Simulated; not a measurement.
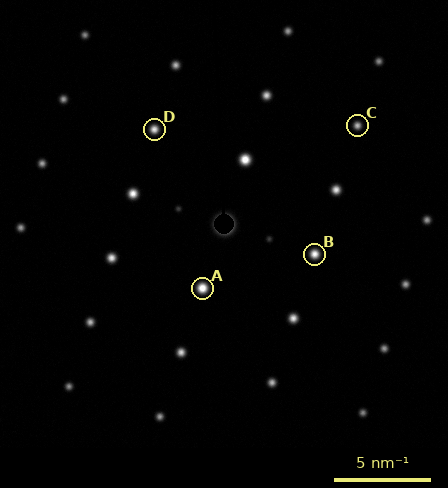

Computed electron diffraction pattern, 200 kV, single scattering only, B = 0.3 Å². The zone axis points towards the electron source and the pattern is seen from the source side.

The sample is EuTe, space group Pm-3m (No. 221), a = 3.976 Å. Structure: the input geometry of an electronic-structure calculation (not necessarily at equilibrium); the starting structure was generated, so it need not be a known form of this composition.

```
Eu Te
1.0
     3.97626    0.00000    0.00000
     0.00000    3.97626    0.00000
     0.00000    0.00000    3.97626
Eu Te
1 1
Direct
  0.00000 0.00000 0.00000
  0.50000 0.50000 0.50000
```

Spot A is indexed -1 1 0 and spot B 0 0 2.

Q: Index the other marked spots.

A: C = −2A + B = 2 -2 2 (d = 1.148 Å). D = −A − B = 1 -1 -2 (d = 1.623 Å).

Q: Which zone axis is this?

A: The cross product of A and B is parallel to [110]; every spot obeys hu + kv + lw = 0.

The PBEsol single point behind this (2 atoms in its input) took 3.8 s on 4 threads (processor not recorded). The program was a development build.
